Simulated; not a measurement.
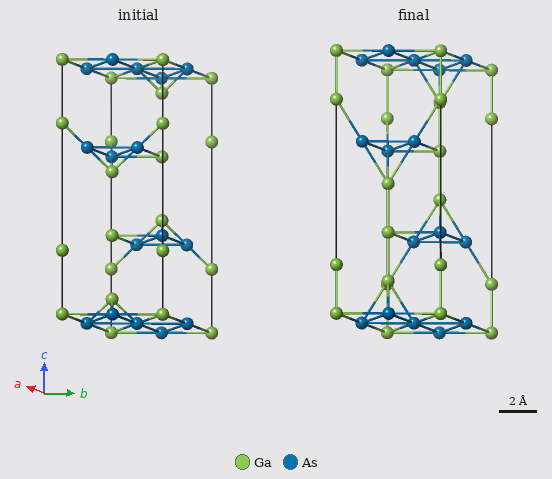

The structure of a crystal of GaAs (a generated structure, set up in R-3m) (coarse preliminary run) before (left) and after (right) a relaxation, at one scale.

The picture is a ball-and-stick view of the conventional cell (3 times the calculation's cell), seen from a free direction. Lengths and directions refer to the drawn axes.

Theory: DFT PBE, scalar-relativistic, plane waves, PAW.

Input file:
```yaml
crystal:
  lattice:
    - [2.74967094, 1.58752326, 4.75502641]
    - [-2.74967094, 1.58752326, 4.75502641]
    - [0.0, -3.17504651, 4.75502641]
  atoms:
    - { symbol: Ga, position: [0.24999576, 0.24999576, 0.24999576] }
    - { symbol: Ga, position: [0.75000424, 0.75000424, 0.75000424] }
    - { symbol: Ga, position: [0.0, 0.0, 0.0] }
    - { symbol: As, position: [0.5, 0.5, 0.0] }
    - { symbol: As, position: [0.0, 0.5, 0.5] }
    - { symbol: As, position: [0.5, 0.0, 0.5] }
basis:
  ecutwfc: 420
kpoints:
  mp_grid: { grid: [6, 6, 6] }
hamiltonian:
  xc: pbe
scf:
  occupations: { method: gaussian, width: 0.1 }
  lower_state_search: "off"
output:
  forces: true
  stress: true
  eigenvalues: true
relax:
  adjacent_minimum: "off"
  f_tol: 0.04
  max_steps: 70
  cell: { stress_tol: 0.4 }
```

Command:
```bash
dft run input.yaml --threads 1 --pin off --max-ram 2560MiB --backend cpu --events-out ev --progress --plain --runs-dir out
```

**Describe what moved and what it gained.**

The largest moves relative to the cell, 0.95 Å, are those of Ga1 and Ga2. Ga1 goes along −c. As stays in place. Cell: a = b 5.499 → 5.709 Å (+3.8 %), c 14.265 → 14.721 Å (+3.2 %). Volume +11.2 %. Among the contacts that change: Ga1–Ga3 3.566 → 2.728 Å, Ga1–As4 1.983 → 2.732 Å, Ga3–As4 2.750 → 2.854 Å, As4–As5 2.750 → 2.854 Å. New near contacts form, among them: Ga1–Ga3 (3.57 → 2.73 Å), Ga2–Ga3 (3.57 → 2.73 Å). Bond angles that change, for instance: As4–Ga2–As5 87.8° → 63.0°. The space group stays R-3m (No. 166). The energy falls by 2133 meV per atom in 8 accepted moves (9 points after the start). Largest force component: 16 eV/Å at the start, 0.0016 eV/Å at the end. The pressure goes from 52.32 to −0.15 GPa. The SCF was repeated once at an unchanged geometry on a basis and grid sized afresh for the cell, which shifted the energy by 0.5 meV per atom at most. The run took 2.5 min on 1 thread of Arm Neoverse V2, with other jobs on the host, peak memory 0.49 GiB.
